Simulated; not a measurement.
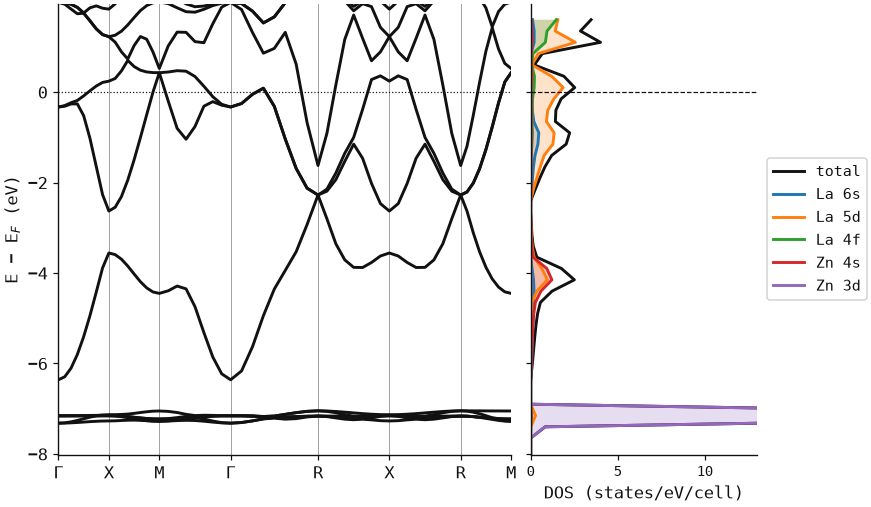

Band structure and density of states of LaZn, space group Pm-3m (No. 221), 2 atoms in the cell, a structure borrowed from another compound. Method: DFT with r2SCAN, PAW plane waves, no spin polarisation, 9×9×9 k mesh, 500 eV cutoff, Fermi-Dirac smearing of 0.1 eV. Energies are counted from the Fermi level. The path runs straight from each named point to the next. The partial curves are projected on Löwdin-orthogonalised atomic shells.

A metal: 3 bands cross the Fermi level along this path. Bands cross the Fermi level on every line of the path. At X the nearest levels lie 2.63 eV below and 0.24 eV above the Fermi level. The density of states at the Fermi level is about 2.1 per eV and cell (mean within 0.25 eV), or 1.1 per atom.

The structure was built from a prototype or by substitution, so it need not be a known phase.

Run time: the run behind this (2 atoms in its input) took 15 s of wall time on one thread (processor not recorded). The program was a development build.
